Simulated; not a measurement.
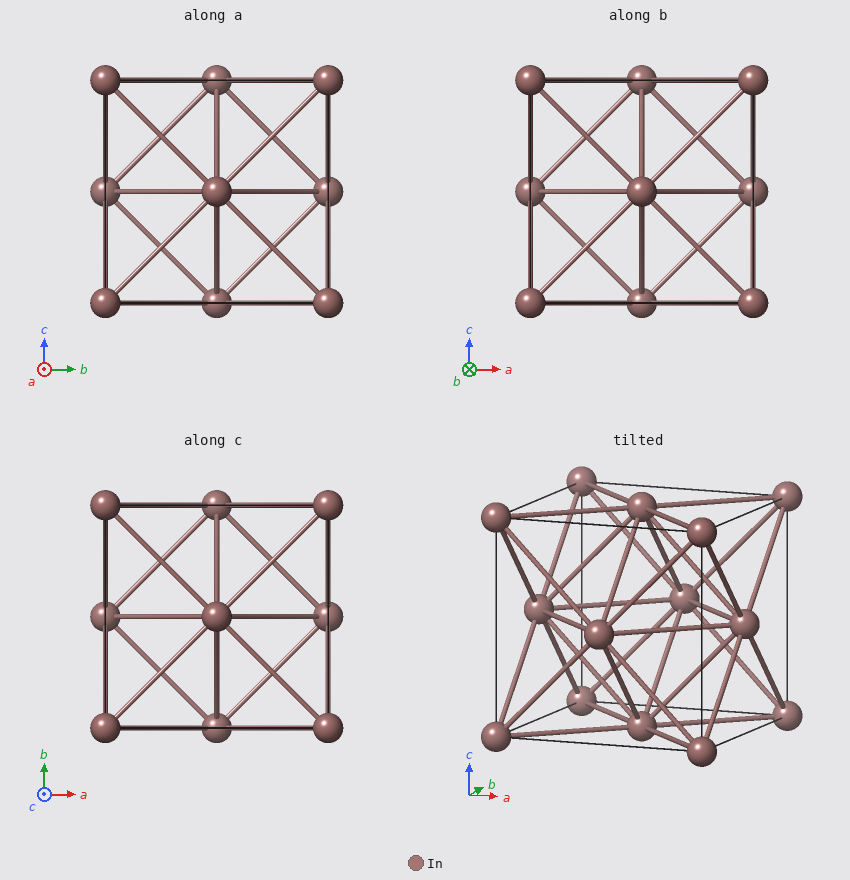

A ball-and-stick picture of a crystal structure, seen along the a axis, along the b axis, along the c axis and slightly off an axis. Lines trace the edges of the conventional unit cell.

Lattice parameters: a = 4.843 Å, b = 4.843 Å, c = 4.843 Å, α = 90.00°, β = 90.00°, γ = 90.00°. Put a along x and b in the xy plane.

> Reconstruct the structure as a POSCAR file.

```
In
1.0
     4.843    0.000    0.000
     0.000    4.843    0.000
     0.000    0.000    4.843
In
4
Direct
  0.0000 0.0000 0.0000
  0.0000 0.5000 0.5000
  0.5000 0.0000 0.5000
  0.5000 0.5000 0.0000
```

Starting structure: a structure type filled with this element by a generator (whether the element takes this form wasn't checked). Earlier steps of the study may have refined or changed the cell and positions. A calculation with the program used it as input.
